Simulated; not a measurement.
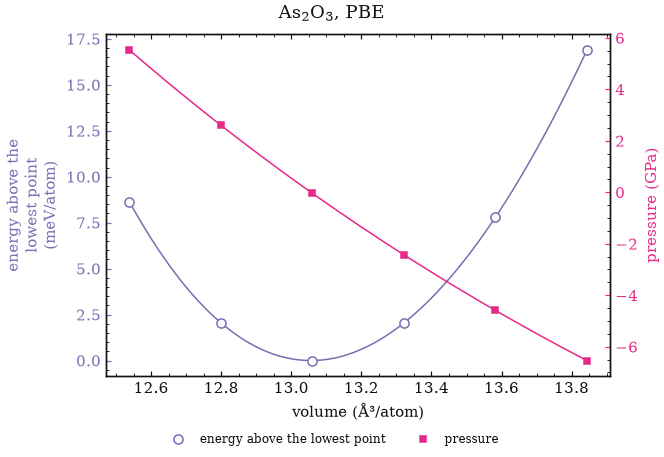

The picture above shows the energy above the lowest point and pressure against volume for As₂O₃, space group Pn-3m (No. 224) (one of a set of cubic test structures, which need not be the stable phase).

Calculation (development build): equation of state of a cubic crystal from periodic Kohn-Sham density functional theory without spin, third-order Birch-Murnaghan fit to the free energies; pressure corrected for the finite basis. Level: PBE.

structure type cubic X2O3; atoms in cell 10; space group number 224; lattice centring simple cubic; k mesh 11×11×11; occupation method Fermi–Dirac; occupation width 0.06123 eV; wave cutoff 700 eV; datasets hard PAW; density tolerance 1e−09 eV; bands 58; density cutoff ratio 4; search for lower states default.

Give the fitted equation-of-state parameters.

A third-order Birch–Murnaghan fit gives V0 = 13.06 Å³/atom, B0 = 126 GPa and B′ = 4.1.

Read off the course of the pressure.

It falls from 5.5 GPa at volume 12.54 Å³/atom to −6.5 GPa at 13.84 Å³/atom, and changes sign near 13.06 Å³/atom.

Caveats: cubic model structure, not the ambient form; modest k-mesh, values are not fully converged in k.
